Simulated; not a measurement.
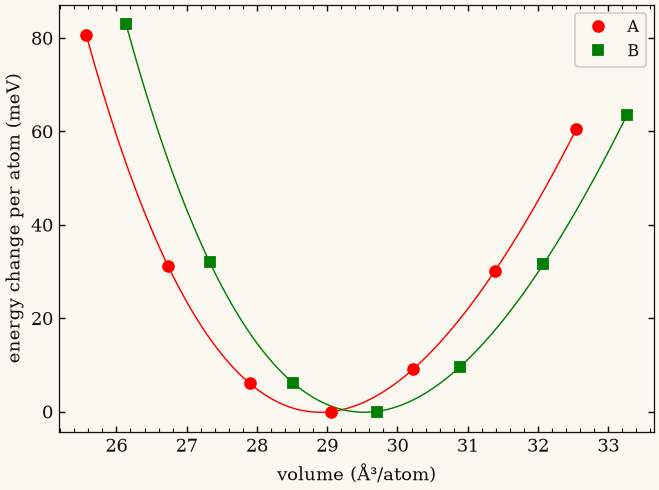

The figure compares two calculations of the energy against volume, each curve from its own zero. The first is for Te, space group P6/mmm (No. 191).

The cell holds 3 atoms.

Method: plane-wave DFT, scalar-relativistic PAW made under PBE with cores redone for the functional, no dispersion; the given relaxed cell is scaled uniformly, energy at zero smearing counts from the unscaled cell, pressure at the given Fermi-Dirac smearing is positive in compression. Level: PBE, no spin polarisation.

| setting | value |
| --- | --- |
| wave cutoff | 420 eV |
| smearing width | 0.1 eV |
| k mesh | 8×8×11 |

In the second, the level changes from PBE to r2SCAN, each curve being scaled from that level's own relaxed cell. The second calculation uses wave cutoff 500 eV and k mesh 7×7×12.

### Which of A and B is the second calculation, and what did the change do?

B. The equilibrium volume rises from 28.90 to 29.53 Å³/atom (+2.2 %) and the bulk modulus hardly changes (53.2 and 54.1 GPa).

V0 and the bulk modulus come from third-order Birch–Murnaghan fits.

Wall time of the runs with 3 atoms in the input: PBE equation of state (7 runs), 7.2 to 18 s each; r2SCAN equation of state (7 runs), 17 to 37 s each. They ran on one thread of Intel Xeon Platinum 8259CL (Skylake/Cascade Lake). Each time covers all that its run computed. The hosts were shared, and the program was a development build.
